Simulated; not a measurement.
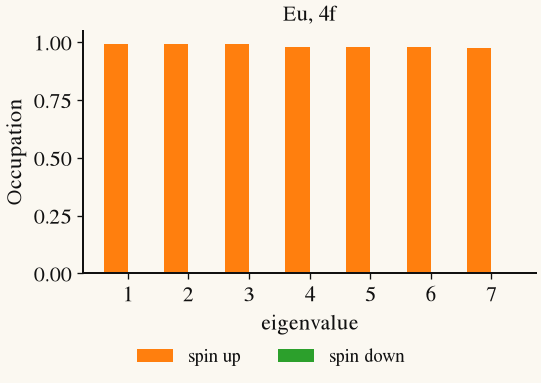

Eigenvalues of the local occupation matrix of the f shell (Löwdin-orthogonalised atomic projectors). System: EuO, space group Fm-3m, 2 atoms in the cell. Computed with an electronic-structure code: DFT PBE+U, scalar-relativistic, plane waves, PAW, Ueff = 3 eV on Eu f, spin-polarised, 6×6×6 k mesh, 420 eV cutoff, Gaussian smearing of 0.1 eV.

Counting eigenvalues over 0.6 as filled, Eu has 7 filled f states (f⁷), 7 up and 0 down; the eigenvalues sum to 6.9.

The run may have settled in a state above the lowest, so this need not be the ground state. The k mesh is coarse for this system. Spin-orbit coupling is left out, which matters for Eu. Open shells can settle in several states, and this one need not be the lowest.

Timing: the PBE+U single point behind this (2 atoms in its input) took 0.93 s on 8 threads of Arm Neoverse V1, with a peak memory of 0.34 GiB. The host was shared, so the time is rough. The program was a development build.
